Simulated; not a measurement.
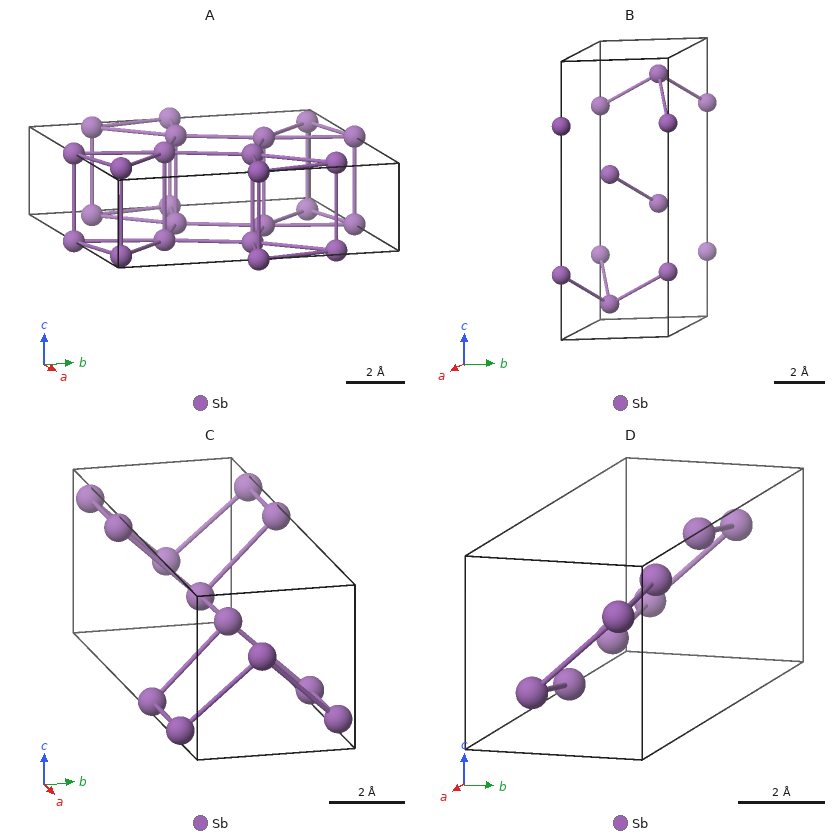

Four structures of Sb, each relaxed to rest (conventional cells in solid outline, small ones repeated, each panel with its own scale). Method: DFT PBE, scalar-relativistic, plane waves, PAW, without spin polarisation.

> Name the structure in each panel.

A: 10 atoms a cell on a primitive tetragonal lattice, P4/mbm; B: α-arsenic (A7) type, R-3m; C: 8 atoms a cell on a primitive orthorhombic lattice, Pmma; D: 8 atoms a cell on a primitive orthorhombic lattice, Pnma.

> Rank them by energy, lowest first.

B, then C (+21 meV/atom), D (+44 meV/atom) and A (+112 meV/atom), energies at zero smearing.

> Collect the results in a table.

| panel | structure | E − E(lowest) (meV/atom) | volume (Å³/atom) | gap (eV) |
| --- | --- | --- | --- | --- |
| B | R-3m | 0 | 31.9 | metal |
| C | Pmma | 21 | 32.1 | metal |
| D | Pnma | 44 | 32.0 | metal |
| A | P4/mbm | 112 | 31.9 | metal |

Some of these may be structure types tried for this composition rather than known phases, and the most stable form need not be among them. Gaps are taken on the k-mesh or band path of each run.

Run times: 4 timed runs behind this (PBE cell relaxation; inputs of 2 to 10 atoms) took 5.3 s to 19 min of wall time each, on 1 to 8 threads of various AMD EPYC, Arm Neoverse and Intel Xeon processors. The hosts were shared, and the program was a development build.
